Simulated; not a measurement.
**Band-structure calculation, with input and output: In2GaN3 (part 2 of 2)**

In2GaN3 (P3m1, 6 atoms in the cell); DFT, HSE06, plane waves, PAW, no spin polarisation; cutoff 420 eV, 6×6×2 k-mesh, Fermi–Dirac smearing of 0.02 eV. The structure was built on a prototype by a generator; it need not be a known phase. The geometry comes from this level: r2SCAN.

Geometry of the input (Å; fractional positions):
```
3.4154  0.0000  0.0000
-1.7077  2.9579  0.0000
0.0000  0.0000  8.4225
Ga 0.0000  0.0000  0.0031
In 0.6667  0.3333  0.6758
In 0.3333  0.6667  0.3253
N  0.6667  0.3333  0.9342
N  0.3333  0.6667  0.5802
N  0.0000  0.0000  0.2313
```

```
hybrid outer 2: dexx = +2.004e-6 eV, tail = 2.72e-8 eV, Δε = 2.39e-3 eV (about 5.33e-5 eV left of the loop's levels), ΔF = 4.15e-3 eV/Å (tail 5.15e-4)
NSCF: frozen V_eff on 6 k-points
hybrid SCF converged: 2 outer / 12 inner (+9 warm-up), last move |dexx| = 2.00e-6 eV, tail = 2.72e-8 eV
Stability not checked: this state was not tested for a lower state beside it, because the functional holds exact exchange (a hybrid, or Hartree-Fock), whose exchange loop this test does not read (fock_operator; see scf.lower_state_search)
Free energy (F): -16138.744911 eV
Frozen-core exchange: fock
Harris-Foulkes:  -16138.744911 eV  (|F-HF|=1.33e-9)
Internal energy: -16138.744911 eV  (E = F + TS)
E sigma→0 (E₀):  -16138.744911 eV
Fermi energy:    9.362175 eV
--- Per-component energies (eV) ---
  E_band       = -116.730631
  E_kinetic    = 993.781814
  E_local      = -4557.114308  (includes V_loc(G=0)·N_el)
  E_nonlocal   = 1303.590904
  E_hartree    = 1917.201628
  E_xc         = -540.047123
  E_vxc        = -385.288869  (∫ρ·V_xc dr)
  E_exx        = -153.489697  (= α·E_x^exact, valence–valence)
  E_paw        = -10686.800115  (= ΣΔE_a)
  E_vpaw       = -999.125056  (= ΣTr[D̂ρ^β])
  E_aug_tail   = 0.000183  (compensation charges beyond the density's cutoff)
  E_ewald      = -4416.936462
  E_core_change = 1.068263  (= ΣΔE_core)
  E_smearing   = -0.000000  (= −TS)
  E_closure    = 0.000002  (closes the sum)
  Σ components = -16138.744911   (vs F -16138.744911, Δ=0.00e0)
--- Forces (eV/Å), atoms counted from 1 ---
  atom   1  Ga     0.00000000     0.00000000     0.01918082
  atom   2  In     0.00000000     0.00000000    -0.02837872
  atom   3  In    -0.00000000     0.00000000    -0.04084916
  atom   4  N     -0.00000000    -0.00000000    -0.12361461
  atom   5  N      0.00000000    -0.00000000     0.03791760
  atom   6  N      0.00000000    -0.00000000     0.13573799
  max |Σ_I F_I| component: 6.09e-6 eV/Å
--- Stress (GPa, compression-positive) ---
       -1.020424       0.000000      -0.000000
        0.000000      -1.020424       0.000000
       -0.000000       0.000000      -1.223073
  P = ⅓ Tr σ = -1.0880 GPa (-10.880 kbar)
--- Band table (eV; the first three rows and the last of 14) ---
  k-point 0: bands = ["-7.9382", "-7.7100", "-7.5361", "-7.1562", "-7.1562", "-7.0030", "-7.0030", "-6.5062", "-6.0085", "-6.0085", "-5.9383", "-5.9383", "-5.6062", "-5.6062", "-5.5413", "-5.5413", "-5.1011", "-4.7994", "3.4231", "3.6489", "7.7076", "7.7076", "8.2858", "8.2858", "8.6832", "8.8895", "8.8895", "9.8210", "12.9033", "13.4279", "16.7584", "17.9724"]
  k-point 1: bands = ["-7.9410", "-7.6919", "-7.5287", "-7.1560", "-7.1560", "-7.0029", "-7.0029", "-6.3595", "-6.0122", "-6.0122", "-5.9358", "-5.9358", "-5.7880", "-5.6067", "-5.6067", "-5.5397", "-5.5397", "-4.1569", "2.0736", "6.1571", "6.5997", "7.6452", "7.6452", "8.5002", "8.5002", "8.7319", "8.7319", "11.4918", "11.7897", "13.5690", "17.1423", "17.8840"]
  k-point 2: bands = ["-7.9341", "-7.7292", "-7.5519", "-7.1318", "-7.0326", "-7.0018", "-6.9765", "-6.4830", "-5.9424", "-5.9265", "-5.8589", "-5.8060", "-5.6586", "-5.6117", "-5.5893", "-5.5380", "-4.8194", "-4.4872", "3.4968", "3.8390", "6.2484", "6.9242", "7.2296", "7.2406", "8.0813", "8.5091", "8.5464", "11.5350", "13.8516", "14.4409", "16.7576", "17.4969"]
  k-point 13: bands = ["-7.9652", "-7.8097", "-7.6662", "-7.0950", "-7.0325", "-7.0070", "-6.8053", "-6.0828", "-5.8847", "-5.7814", "-5.7536", "-5.6733", "-5.6178", "-5.6011", "-5.5912", "-4.2899", "-3.4114", "-3.1800", "2.6824", "3.2262", "3.3643", "5.2377", "5.4419", "5.5237", "6.3613", "6.5613", "6.7288", "15.1519", "15.6013", "16.1309", "16.2528", "16.5478"]
```

### File bands.tsv
```
# k_distance	band_0	band_1	band_2	band_3	band_4	band_5	band_6	band_7	band_8	band_9	band_10	band_11	band_12	band_13	band_14	band_15	band_16	band_17	band_18	band_19	band_20	band_21	band_22	band_23	band_24	band_25	band_26	band_27	band_28	band_29	band_30	band_31
# fermi_ev = 9.362190
# lock_threshold_ev = 1e-6
# [0, 0, 0] at k_distance = 0.000000
# [0.5, 0, 0] at k_distance = 1.062119
# [0.3333333333, 0.3333333333, 0] at k_distance = 1.675334
# [0, 0, 0.5] at k_distance = 2.957231
# [0.5, 0, 0.5] at k_distance = 4.019350
# [0.3333333333, 0.3333333333, 0.5] at k_distance = 4.632565
# levels_relative_to = fermi_ev
# free_energy_ev = -16138.744911
# largest_residual_norms_ev = 4.445e-4 6.192e-4 1.991e-4 7.900e-4 1.200e-3 1.069e-3 9.652e-4 5.592e-4 3.275e-4 3.794e-4 3.462e-4 4.065e-4 2.910e-4 2.956e-4 3.812e-4 5.339e-4 3.798e-4 2.482e-4 4.012e-4 3.679e-4 3.780e-4 8.473e-4 1.104e-3 1.104e-3 1.586e-3 8.983e-4 8.901e-4 1.110e-3 1.220e-3 6.739e-4 1.036e-3 1.487e-3
0.000000	-17.300397	-17.072211	-16.898332	-16.518354	-16.518354	-16.365210	-16.365210	-15.868374	-15.370647	-15.370647	-15.300472	-15.300472	-14.968375	-14.968375	-14.903507	-14.903507	-14.463282	-14.161574	-5.939129	-5.713261	-1.654605	-1.654605	-1.076429	-1.076429	-0.678965	-0.472686	-0.472686	0.458815	3.541133	4.065745	7.396166	8.610170
1.062119	-17.336365	-17.176750	-17.041250	-16.440798	-16.427115	-16.338715	-16.187289	-15.506911	-15.200531	-15.195585	-15.184546	-15.035478	-14.969025	-14.882278	-14.827239	-13.846761	-13.139037	-12.848895	-7.013561	-6.416184	-6.190065	-3.262566	-3.248395	-2.865228	-2.597709	-1.998838	-1.770059	3.353926	4.967129	5.440288	6.656806	7.064574
1.675334	-17.327797	-17.172168	-17.029499	-16.454928	-16.395055	-16.369172	-16.166055	-15.422086	-15.247838	-15.172485	-15.111620	-15.036799	-14.986680	-14.961682	-14.951222	-13.647283	-12.777158	-12.541046	-6.577664	-5.985047	-5.810966	-4.609384	-4.447345	-4.418352	-2.503888	-2.364619	-2.087779	5.354642	5.569369	5.933730	7.253844	7.372019
2.957231	-17.303187	-17.054108	-16.890915	-16.518181	-16.518181	-16.365041	-16.365041	-15.721717	-15.374426	-15.374426	-15.298026	-15.298026	-15.150141	-14.968929	-14.968929	-14.901922	-14.901922	-13.519107	-7.288585	-3.205077	-2.762513	-1.717002	-1.717002	-0.861984	-0.861984	-0.630240	-0.630240	2.129620	2.427521	4.206784	7.780085	8.521799
4.019350	-17.336066	-17.179140	-17.042916	-16.441175	-16.426508	-16.338763	-16.184716	-15.494764	-15.221010	-15.187418	-15.170612	-15.042868	-14.962618	-14.882475	-14.827641	-13.869067	-13.098159	-12.888438	-7.275895	-6.143466	-5.758932	-3.844348	-3.667967	-3.062842	-2.524170	-1.578684	-1.417295	3.948930	4.269111	4.708107	7.057110	7.499027
4.632565	-17.327347	-17.171904	-17.028420	-16.457174	-16.394695	-16.369161	-16.167442	-15.444947	-15.246881	-15.143625	-15.115762	-15.035483	-14.979978	-14.963271	-14.953385	-13.652111	-12.773605	-12.542209	-6.679803	-6.135975	-5.997840	-4.124524	-3.920258	-3.838464	-3.000931	-2.800914	-2.633380	5.789706	6.239080	6.768704	6.890644	7.185631
```

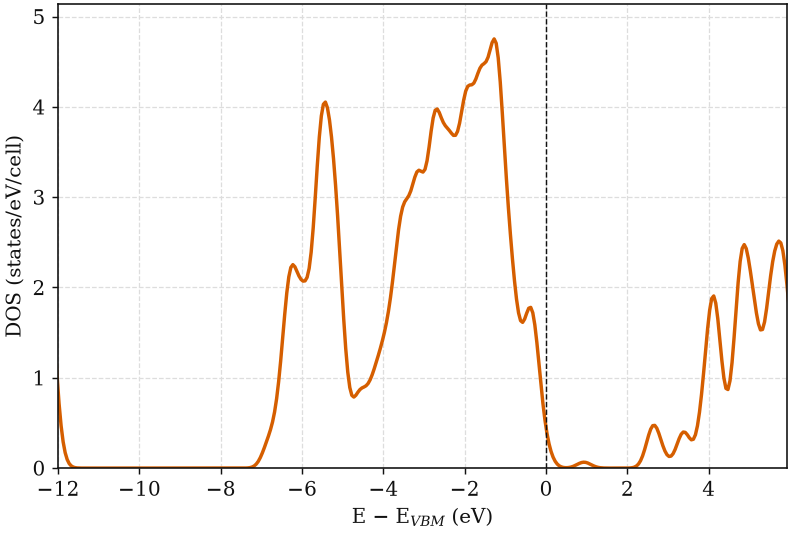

**Figure 1.** Density of states (the curve is built from the levels of the k mesh with Gaussians 0.4 eV wide, which also blur the band edges), with energies from the valence-band top. There is a gap of 0.93 eV on the k-point mesh. Small ripples come from the finite k-point mesh.

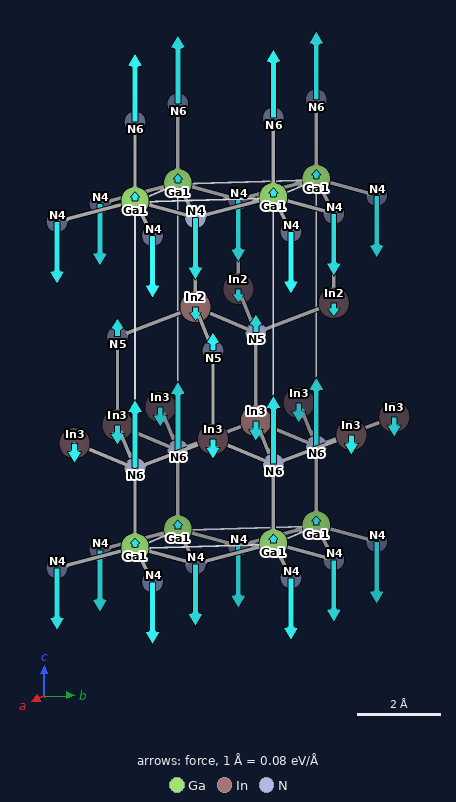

**Figure 2.** Forces on the atoms as teal arrows (ball-and-stick view of the cell of the calculation, seen slightly off an axis; neighbours outside the cell are drawn fainter; atoms are numbered from 1 in the order of the input). The largest act on N6 (0.14 eV/Å); N4 (0.12 eV/Å); In3 (0.04 eV/Å). The geometry is not a stationary point of this energy.

### Results in brief

```json
{"quantity": "outcome", "value": "converged"}
{"quantity": "space group (tolerance 0.01 Å)", "value": "P3m1 (156)"}
{"quantity": "electrons treated", "value": "54"}
{"quantity": "free energy", "value": "−16138.7449 eV"}
{"quantity": "Fermi energy", "value": "9.362 eV"}
{"quantity": "gap on the k-point mesh", "value": "0.93 eV"}
{"quantity": "pressure", "value": "−1.09 GPa"}
{"quantity": "largest force (length of the vector)", "value": "0.136 eV/Å"}
{"quantity": "wall time", "value": "46 s (CPU time 2.7 min)"}
{"quantity": "peak memory", "value": "1.7 GiB"}
```

Warnings of the run: the exchange loop's threshold is looser than advised for the stress; the SCF threshold is looser than advised for the printed stress.

Hardware used: 4 threads of Arm Neoverse V2. The host was shared with other jobs. The program was a development build.
